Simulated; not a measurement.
**What a change does: single-point calculation on B$_{5}$N**

System: B$_{5}$N (P-6m2, 6 atoms in the cell).
Method of run 1: DFT PBE, scalar-relativistic, plane waves, PAW, spin-polarised.

The structure was made by a generator, so it may or may not be a known phase. Text and figures count atoms from 1; the logs count them from 0 in places.

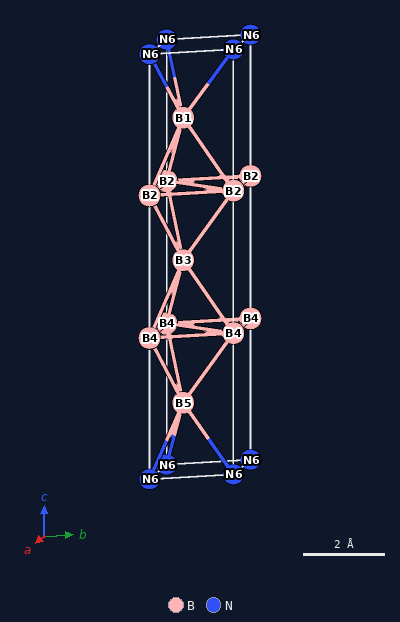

The structure as given in the input (ball-and-stick view of the cell of the calculation, seen slightly off an axis; atoms are numbered from 1 in the order of the input). An atom can appear more than once, as a periodic image.

**The input, run 1**
```yaml
crystal:
  lattice:
    - [2.21539544, 0.0, 0.0]
    - [-1.10769772, 1.91858873, 0.0]
    - [0.0, 0.0, 10.76846295]
  atoms:
    - { symbol: B, position: [0.66666667, 0.33333333, 0.83533365] }
    - { symbol: B, position: [0.0, 0.0, 0.66764224] }
    - { symbol: B, position: [0.66666667, 0.33333333, 0.5] }
    - { symbol: B, position: [0.0, 0.0, 0.33235776] }
    - { symbol: B, position: [0.66666667, 0.33333333, 0.16466635] }
    - { symbol: "N", position: [0.0, 0.0, 0.0], spin: 1.0 }
basis:
  ecutwfc: 420
kpoints:
  mp_grid: { grid: [12, 12, 2] }
hamiltonian:
  xc: pbe
scf:
  occupations: { method: gaussian, width: 0.1 }
  lower_state_search: "off"
output:
  forces: true
  stress: true
  eigenvalues: true
  populations: true
magnetization:
  spin_polarized: true
```

Command:
```bash
dft run input.yaml --threads 1 --pin off --max-ram 2560MiB --backend cpu --events-out ev --progress --plain --runs-dir out
```

Hardware: 1 thread of Arm Neoverse V1, 24 GiB of memory available, shared host.

**Output, shortened to warnings, some set-up lines, iterations and results (run 1)**
```
WARN: the starting moments were not kept: the SCF closed with an absolute magnetisation of 2.6e-6 μB, where they sum to 1 μB in size (1 site). That is at most 0.1 of that sum. Measured as dr2_m measures the in/out step, that magnetisation stands 1.0e-12 eV from none, at or under the dr2_threshold of 1.0e-7 eV: it is no larger than a step whose dr2_m would equal this threshold. The system may hold …
Basis set: ecut = 420 eV, 935 PW (Γ), exchange–correlation on 30×30×144 points (8 copies of the dense FFT grid, shifted against one another)
Symmetry: 12 space group operations
k-points: 38 of 288 (time reversal used)
Initial density: superposition of atomic densities (chi_scale 0.1, normalization cell, long waves of neutral atoms (reshape's long-wave potential 3.81 eV rms, cloud 1.55 Å wide))
[...]
SCF iter   1: F=—  HF=-1151.169139 eV  |F-HF|=—  |Δ(HF+E_count)|=         —  Δρ=5.78e-2 (↑5.78e-2 ↓2.00e-2)  dr2=1.57e1  dr2_m=1.95e-1  M=0.389 μB ∫|m|=0.427 μB  β_m=0.30  …
SCF iter   2: F=—  HF=-1150.521990 eV  |F-HF|=—  |Δ(HF+E_count)|=   6.47e-1  Δρ=2.32e-2 (↑2.32e-2 ↓1.72e-2)  dr2=1.32e0  dr2_m=1.13e-1  M=0.296 μB ∫|m|=0.377 μB  β_m=0.30  …
SCF iter   3: F=—  HF=-1150.516533 eV  |F-HF|=—  |Δ(HF+E_count)|=   5.46e-3  Δρ=2.54e-2 (↑1.04e-2 ↓2.54e-2)  dr2=1.56e0  dr2_m=4.99e-2  M=0.360 μB ∫|m|=0.388 μB  β_m=0.30  …
SCF iter   4: F=—  HF=-1150.530104 eV  |F-HF|=—  |Δ(HF+E_count)|=   1.36e-2  Δρ=2.49e-2 (↑2.49e-2 ↓6.13e-3)  dr2=1.89e0  dr2_m=7.72e-2  M=0.189 μB ∫|m|=0.252 μB  β_m=0.30  …
SCF iter   5: F=—  HF=-1150.500209 eV  |F-HF|=—  |Δ(HF+E_count)|=   2.99e-2  Δρ=1.25e-2 (↑1.03e-2 ↓1.25e-2)  dr2=3.25e-1  dr2_m=4.95e-2  M=0.168 μB ∫|m|=0.216 μB  β_m=0.30  …
[... 12 lines ...]
SCF iter  18: F=—  HF=-1150.533701 eV  |F-HF|=—  |Δ(HF+E_count)|=   3.90e-7  Δρ=2.73e-5 (↑1.21e-5 ↓2.73e-5)  dr2=7.56e-7  dr2_m=1.49e-7  M=-0.000 μB ∫|m|=0.000 μB  β_m=0.77  …
SCF iter  19: F=-1150.533701 eV  HF=-1150.533701 eV  |F-HF|=5.17e-8  |Δ(HF+E_count)|=   1.13e-7  Δρ=3.25e-6 (↑1.59e-6 ↓3.25e-6)  dr2=5.39e-8  dr2_m=1.14e-9  M=-0.000 μB …
SCF iter  20: F=-1150.533701 eV  HF=-1150.533701 eV  |F-HF|=8.87e-12  |Δ(HF+E_count)|=  5.41e-10  Δρ=4.88e-7 (↑2.59e-7 ↓4.88e-7)  dr2=7.92e-11  dr2_m=5.10e-11  M=-0.000 μB …
SCF iter  21: F=-1150.533701 eV  HF=-1150.533701 eV  |F-HF|=5.03e-10  |Δ(HF+E_count)|=  1.48e-10  Δρ=3.35e-7 (↑3.35e-7 ↓2.94e-7)  dr2=5.44e-10  dr2_m=2.89e-12  M=-0.000 μB …
SCF 1 converged in 21 iterations: F = -1150.533701 eV  dr2 = 5.44e-10
SCF converged after 21 iterations
Magnetization: -0.0000 μB (10.0000 up, 10.0000 down)
Absolute magnetization: 0.0000 μB (∫|ρ↑−ρ↓|, with the PAW one-centre terms)
Spin contamination: 0.0000 ħ² per cell (⟨S²⟩ above its minimum at these occupations)
Per-site moments (μB) at R_I (Å): [(3.1196147765596096e-7, 0.9018803753103538), (-2.003231945270076e-7, 0.9126339629649338), (-6.325764144039475e-8, 0.9126339629649337), (-2.0032319451355756e-7, 0.9126339629649337), (3.119614776709809e-7, 0.9018803753103537), (-7.644225683601868e-7, …
Free energy (F): -1150.533701 eV
Harris-Foulkes:  -1150.533701 eV  (|F-HF|=5.03e-10)
Internal energy: -1150.523392 eV  (E = F + TS)
E sigma→0 (E₀):  -1150.528547 eV
Entropy (-TS):   -0.010308 eV (-1.718 meV/atom)
Fermi energy:    10.125110 eV
--- Per-component energies (eV) ---
  E_band       = 65.595169
  E_kinetic    = 330.210646
  E_local      = -291.286068  (includes V_loc(G=0)·N_el)
  E_nonlocal   = 106.880686
  E_hartree    = 100.749833
  E_xc         = -209.984174
  E_vxc        = -253.352996  (∫ρ·V_xc dr)
  E_paw        = -516.208451  (= ΣΔE_a)
  E_vpaw       = -28.356718  (= ΣTr[D̂ρ^β])
  E_aug_tail   = 0.000062  (compensation charges beyond the density's cutoff)
  E_ewald      = -670.885927
  E_smearing   = -0.010308  (= −TS)
  E_closure    = -0.000000  (closes the sum)
  Σ components = -1150.533701   (vs F -1150.533701, Δ=0.00e0)
--- Forces (eV/Å), atoms counted from 1 ---
  atom   1  B      0.00000000    -0.00000000    -0.38269225
  atom   2  B      0.00000000     0.00000000     0.06038989
  atom   3  B      0.00000000    -0.00000000     0.00000000
  atom   4  B      0.00000000     0.00000000    -0.06038989
  atom   5  B      0.00000000    -0.00000000     0.38269225
  atom   6  N     -0.00000000     0.00000000     0.00000000
  max |Σ_I F_I| component: 1.30e-16 eV/Å
--- Stress (GPa, compression-positive) ---
      -32.741192       0.000000       0.000000
        0.000000     -32.741192       0.000000
        0.000000       0.000000     -29.265762
  P = ⅓ Tr σ = -31.5827 GPa (-315.827 kbar)
--- Löwdin populations: 6 sites ---
  site symbol       q [e]    m [muB]
     0      B      2.8909     0.0000
     1      B      2.9827    -0.0000
     2      B      2.9768    -0.0000
     3      B      2.9827    -0.0000
     4      B      2.8909     0.0000
     5      N      5.1592    -0.0000
  spilling = 0.005840 (of n_electrons = 20.000000)
```

The input of run 2 differs as follows (lines with − go, lines with + come):
```diff
-    - { symbol: "N", position: [0.0, 0.0, 0.0], spin: 1.0 }
+    - { symbol: "N", position: [0.0, 0.0, 0.0] }
-  populations: true
-magnetization:
-  spin_polarized: true
```

What does this change do to the results?

The energy is the same within 0.01 meV per atom. The SCF takes 7 iterations against 21. On the same kind of shared host run 2 took about 0.19 times as long. The two runs start from different initial densities, which also moves the count.

**Output, shortened to warnings, some set-up lines, iterations and results (run 2)**
```
Basis set: ecut = 420 eV, 935 PW (Γ), exchange–correlation on 30×30×144 points (8 copies of the dense FFT grid, shifted against one another)
Symmetry: 12 space group operations
k-points: 38 of 288 (time reversal used)
Initial density: superposition of atomic densities (neutral atoms: chi_scale 0, normalization atom), corrected by the library's trained network
[...]
SCF iter   1: F=—  HF=-1150.547309 eV  |F-HF|=—  |Δ(HF+E_count)|=         —  Δρ=8.68e-3  dr2=1.34e-1  ethr=1.77e-3  ⟨swp⟩=4.0  Hψ=2756  notcnv=0
SCF iter   2: F=—  HF=-1150.541766 eV  |F-HF|=—  |Δ(HF+E_count)|=   5.54e-3  Δρ=5.71e-3  dr2=9.84e-2  ethr=6.72e-4  ⟨swp⟩=1.0  Hψ=912  notcnv=0  defer=2
SCF iter   3: F=—  HF=-1150.536008 eV  |F-HF|=—  |Δ(HF+E_count)|=   5.76e-3  Δρ=2.19e-3  dr2=3.66e-2  ethr=4.92e-4  ⟨swp⟩=2.1  Hψ=787  notcnv=0  defer=2
SCF iter   4: F=—  HF=-1150.533786 eV  |F-HF|=—  |Δ(HF+E_count)|=   2.22e-3  Δρ=4.57e-4  dr2=8.82e-4  ethr=1.83e-4  ⟨swp⟩=1.0  Hψ=570  notcnv=0  defer=2
SCF iter   5: F=—  HF=-1150.533720 eV  |F-HF|=—  |Δ(HF+E_count)|=   6.60e-5  Δρ=1.19e-4  dr2=2.95e-5  ethr=4.41e-6  ⟨swp⟩=1.3  Hψ=620  notcnv=0  defer=2
SCF iter   6: F=—  HF=-1150.533701 eV  |F-HF|=—  |Δ(HF+E_count)|=   1.89e-5  Δρ=3.03e-5  dr2=5.24e-7  ethr=1.48e-7  ⟨swp⟩=2.0  Hψ=796  notcnv=0  defer=11
SCF iter   7: F=-1150.533701 eV  HF=-1150.533701 eV  |F-HF|=9.78e-9  |Δ(HF+E_count)|=   5.35e-8  Δρ=5.30e-6  dr2=1.77e-8  ethr=5.00e-10  ⟨swp⟩=5.8  Hψ=2271  notcnv=0
SCF 1 converged in 7 iterations: F = -1150.533701 eV  dr2 = 1.77e-8
SCF converged after 7 iterations
Free energy (F): -1150.533701 eV
Harris-Foulkes:  -1150.533701 eV  (|F-HF|=9.78e-9)
Internal energy: -1150.523392 eV  (E = F + TS)
E sigma→0 (E₀):  -1150.528546 eV
Entropy (-TS):   -0.010309 eV (-1.718 meV/atom)
Fermi energy:    10.125108 eV
--- Per-component energies (eV) ---
  E_band       = 65.595127
  E_kinetic    = 330.210596
  E_local      = -291.287213  (includes V_loc(G=0)·N_el)
  E_nonlocal   = 106.880663
  E_hartree    = 100.751035
  E_xc         = -209.984169
  E_vxc        = -253.352991  (∫ρ·V_xc dr)
  E_paw        = -516.208440  (= ΣΔE_a)
  E_vpaw       = -28.356706  (= ΣTr[D̂ρ^β])
  E_aug_tail   = 0.000062  (compensation charges beyond the density's cutoff)
  E_ewald      = -670.885927
  E_smearing   = -0.010309  (= −TS)
  E_closure    = -0.000000  (closes the sum)
  Σ components = -1150.533701   (vs F -1150.533701, Δ=0.00e0)
--- Forces (eV/Å), atoms counted from 1 ---
  atom   1  B      0.00000000    -0.00000000    -0.38270045
  atom   2  B      0.00000000     0.00000000     0.06043693
  atom   3  B      0.00000000    -0.00000000     0.00000000
  atom   4  B      0.00000000     0.00000000    -0.06043693
  atom   5  B      0.00000000    -0.00000000     0.38270045
  atom   6  N      0.00000000     0.00000000     0.00000000
  max |Σ_I F_I| component: 7.40e-17 eV/Å
--- Stress (GPa, compression-positive) ---
      -32.741182      -0.000000       0.000000
        0.000000     -32.741182       0.000000
        0.000000       0.000000     -29.265560
  P = ⅓ Tr σ = -31.5826 GPa (-315.826 kbar)
```

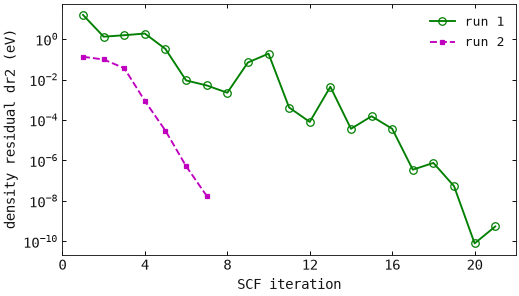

Convergence of the two runs: density residual dr2 against the SCF iteration. Run 1 takes 21 iterations in all, and run 2 takes 7.

**The two runs side by side**

| quantity | run 1 | run 2 |
| --- | --- | --- |
| outcome | converged | converged |
| free energy per atom (eV) | −191.7556 | −191.7556 |
| energy per atom, smearing taken to zero (eV) | −191.7548 | −191.7548 |
| gap on the mesh (eV) | 0.00 | 0.00 |
| net moment of the cell (μB) | 0.00 | – |
| absolute moment of the cell (μB) | 0.00 | – |
| pressure (GPa) | −31.58 | −31.58 |
| largest force (eV/Å) | 0.383 | 0.383 |
| SCF iterations | 21 | 7 |
| irreducible k-points | 38 | 38 |
| plane waves at Γ | 935 | 935 |
| wall time (shared host) | 13 s | 2.6 s |

For both runs: The cell is under a tension of 32 GPa at this level, so it is not at its volume of zero pressure. For run 1: Warnings: starting moments were lost or changed.
